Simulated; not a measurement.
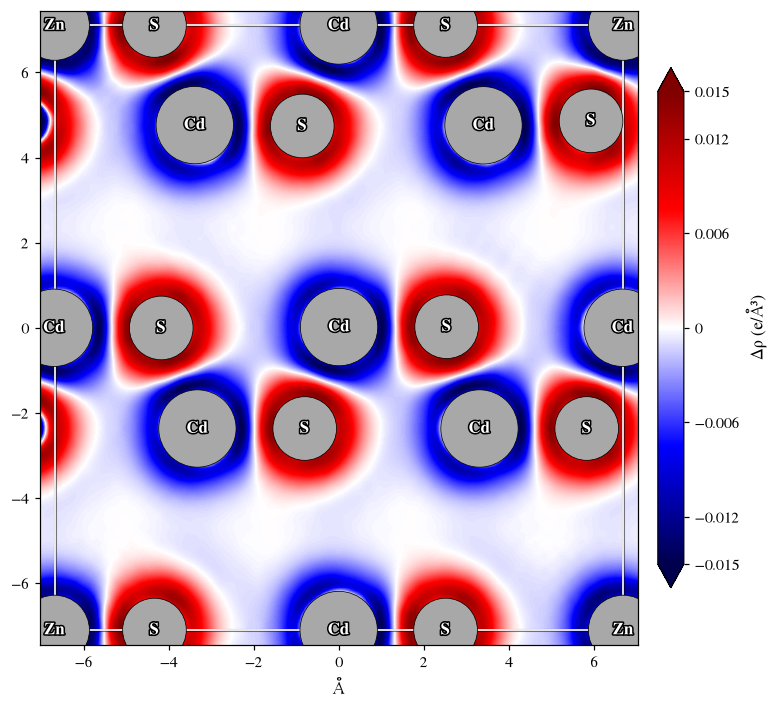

ZnCd15S16. Difference of the valence pseudo-densities of two functionals at the same geometry, on the (110) plane of the calculation cell: one of PBEsol and r2SCAN less the other.

Both computed with an electronic-structure code (plane waves, PAW), on the same k-point mesh. Grey discs cover the atomic cores.

### Which was subtracted from which, and what does the map show?

It is r2SCAN less PBEsol. Against PBEsol, r2SCAN gives less density around Zn (−0.012 e/Å³ on average at 1.0 Å from the nucleus), less density around Cd (−0.012 e/Å³ on average at 1.1 Å from the nucleus) and more density around S (+0.012 e/Å³ on average at 0.9 Å from the nucleus).

Timing: of two timed runs behind this (inputs of 32 atoms), the shorter needed 38 s of wall time and the longer 66 s, on 8 threads of Intel Xeon Platinum 8375C (Ice Lake). The hosts were shared, and the program was a development build.
